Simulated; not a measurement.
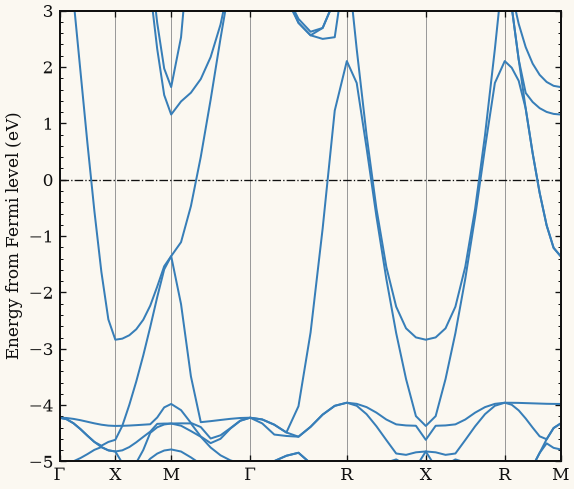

Band structure. Energies are counted from the Fermi level. The path runs straight from each named point to the next.

Which Bravais lattice do the labels of the path belong to?

Answer. A simple cubic lattice: the path Γ–X–M–Γ–R–X–R–M runs through the special points of its Brillouin zone.

Calculation on CdAg, space group Pm-3m (No. 221), 2 atoms in the cell.

DFT with PBEsol, PAW plane waves, no spin polarisation, 10×10×10 k mesh, 420 eV cutoff, Fermi-Dirac smearing of 0.1 eV.

Is there a gap at the Fermi level?

Answer. A metal: 2 bands cross the Fermi level along this path.

On which lines of the path do bands cross the Fermi level?

Answer. Bands cross the Fermi level on Γ–X, M–Γ, Γ–R, R–X, X–R and R–M, and not on X–M.

The structure was built from a prototype or by substitution, so it need not be a known phase. The cell is at −5 GPa in this functional.

Cost: the run behind this (2 atoms in its input) took 9.6 s of wall time on one thread (processor not recorded). The program was a development build.
